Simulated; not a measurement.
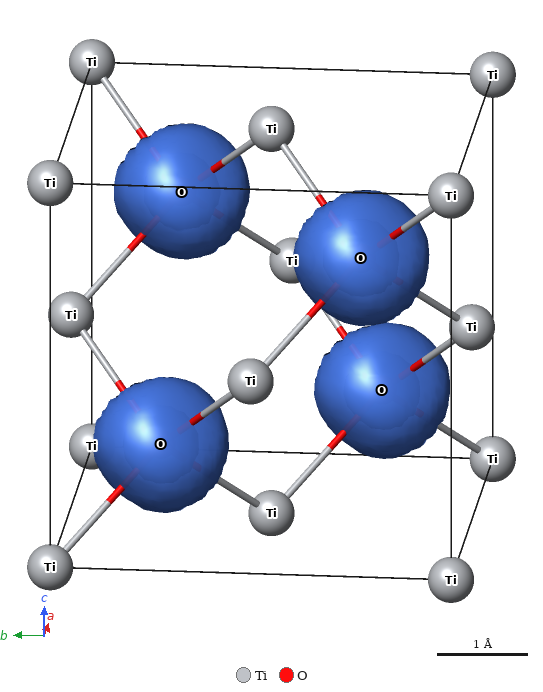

TiO. Isosurface of the ELF at 0.75 (blue), seen at an oblique angle. Only the valence region is drawn (cores and ρ < 0.01 e/Å³ removed). Sticks mark near contacts.

Space group F-43m; a generated structure, not necessarily the stable one; built by placing these elements on a known structure type; computed pressure about 10 GPa in this cell.

All numbers below come from Kohn-Sham DFT of a periodic cell, PBEsol, built-in PAW.

In a PAW calculation such maps are meaningful between the atoms, not at the nuclei.

Q: Identify the bonds, lone pairs and shells in this picture.

A: At this value the surface marks out four regions wrapped around O (the valence shell of each), counted in one cell of 8 atoms. Regions shared between cells count once.

Values along some short contacts:
Ti–O (1.95 Å): the ELF peaks at about 0.80 in the valence shell of O, 0.6 Å from its nucleus, and is about 0.20 at the midpoint: no shared electron pair shows on this line.

Cost: the PBEsol cell relaxation behind this (2 atoms in its input) needed 5.9 s of wall time on 2 threads of Intel Xeon 6975P-C (Granite Rapids), with a peak memory of 0.36 GiB. The host was shared, so the time is rough. The program was a development build.
